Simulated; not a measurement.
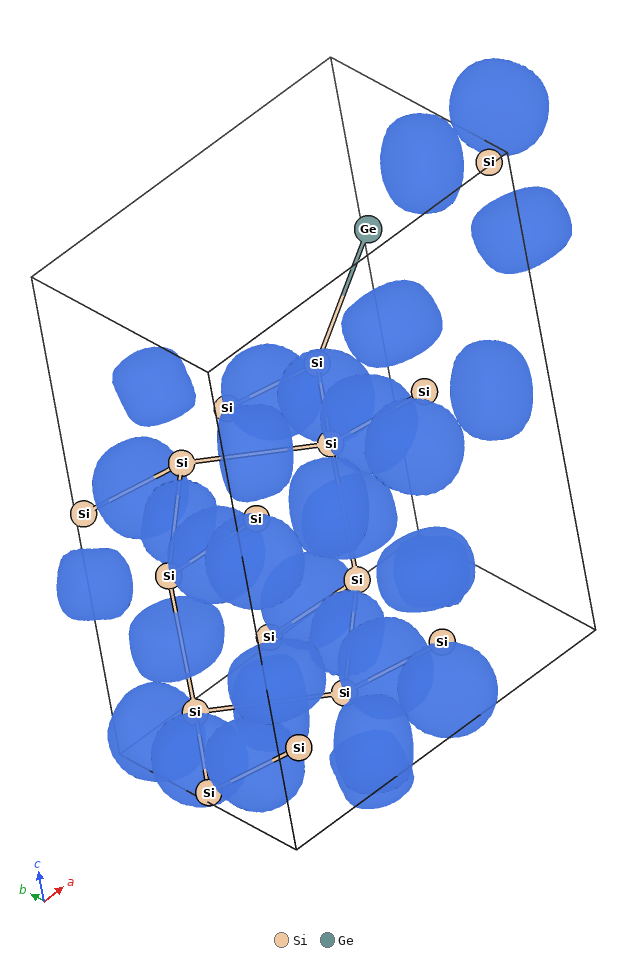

Figure. Si16Ge (cell with a defect). Isosurface of the ELF at 0.75 (blue), seen slightly off an axis. Only the valence region is drawn (cores and ρ < 0.01 e/Å³ removed). Sticks mark near contacts.

PAW files of the earlier set (soft_1).

These are results of DFT PBE, scalar-relativistic, plane waves, PAW, not measurements.

Core electrons are frozen (PAW), and the valence fields are smoothed inside the atomic spheres.

```
CELL_PARAMETERS angstrom
0.00000 5.43000 5.43000
5.43000 0.00000 5.43000
5.43000 5.43000 0.00000
ATOMIC_POSITIONS crystal
Si 0.97569 0.07345 0.97586
Si 0.12753 0.13827 0.12781
Si 0.01849 0.98626 0.49816
Si 0.12762 0.13830 0.60728
Si 0.01233 0.51021 0.01251
Si 0.10233 0.69344 0.10262
Si 0.01206 0.51027 0.46625
Si 0.16012 0.61437 0.61314
Si 0.49790 0.98627 0.01877
Si 0.60709 0.13829 0.12786
Si 0.49787 0.98621 0.49812
Si 0.64991 0.05067 0.65019
Si 0.46588 0.51026 0.01233
Si 0.61292 0.61438 0.16038
Si 0.52344 0.43039 0.52364
Si 0.61328 0.61428 0.61347
Ge 0.81252 0.56350 0.81296
```

Q: What do the ELF domains correspond to?

A: At this value the surface marks out 32 regions between bonded Si–Si atoms (shared pairs), counted in one cell of 17 atoms. Regions shared between cells count once.

Values along some short contacts:
Si–Si (2.32 Å): the ELF peaks at about 0.95 between the atoms. Si–Ge (2.44 Å): the ELF peaks at about 0.60 in the valence shell of Si, 0.9 Å from its nucleus, and is about 0.55 at the midpoint.

Cost: the PBE relaxation behind this (17 atoms in its input) needed 42 s of wall time on one thread of Arm Neoverse V2, with a peak memory of 0.54 GiB. Launch command: `dft run input.yaml --threads 1 --pin off --max-ram 3072MiB --backend cpu --events-out ev --progress --plain --runs-dir out`. The host was shared, so the time is rough. The program was a development build.
